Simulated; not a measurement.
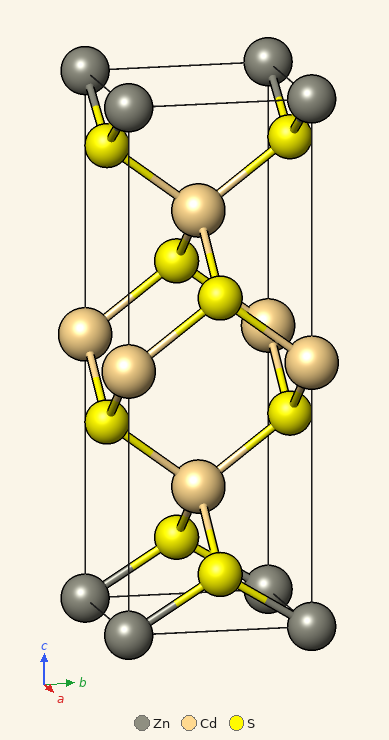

Crystal structure, ball-and-stick style, seen slightly off an axis. The wireframe shows the conventional unit cell. Cell: a = 4.09 Å, b = 4.09 Å, c = 11.71 Å, α = 90.00°, β = 90.00°, γ = 90.00°.

The structure was taken from a structure type filled with these elements by a generator (whether the compound takes this form wasn't checked). Earlier steps of the study may have refined or changed the cell and positions. It went into a calculation with the program.

What can be read from this drawing?

It has the composition ZnCd3S4. Space group P-4m2 (No. 115), lattice primitive tetragonal. With Z = 1, the cell contains 1 Zn, 3 Cd, 4 S. Zn is linked to four S in a distorted tetrahedral arrangement at about 2.4 Å. About every Cd there are four S in a tetrahedral arrangement at about 2.6 Å. S takes two kinds of site: 2g with four Cd in a tetrahedral arrangement at about 2.6 Å; 2g with two Zn and two Cd in a distorted tetrahedral arrangement (about 2.4 Å to Zn, 2.6 Å to Cd). The bonds build a three-dimensional framework.

Calculation details: DFT PBE, scalar-relativistic, plane waves, PAW; a kinetic-energy cutoff of 420 eV, the zone sampled with 8×8×4 points, Gaussian smearing of 0.02 eV, no spin polarisation.

What does the calculation say: metal or gapped?

A semiconductor at this level, with a gap of 1.17 eV, direct.

Estimate the Bader charges.

Zn +0.89 e; Cd +0.85 e; S -0.86 e.

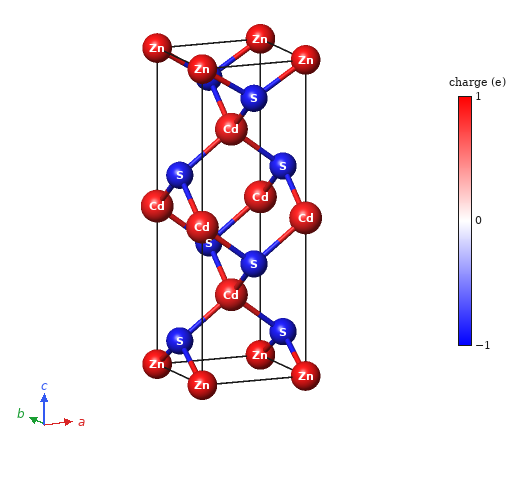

The atoms coloured by those charges. The run's cell of 8 atoms is drawn.

Does the calculation find this structure at rest?

Yes. All forces vanish to within 0.01 eV/Å. The pressure is 0.0 GPa, close to zero.

Time and hardware: the PBE single point behind this (8 atoms in its input) needed 6.9 min on one thread of Intel Xeon Platinum 8259CL (Skylake/Cascade Lake), with a peak memory of 1.2 GiB. The command was `dft run input.yaml --threads 1 --pin off --max-ram 2560MiB --backend cpu --events-out ev --progress --plain --runs-dir out`. The host was shared with other jobs. The program was a development build.
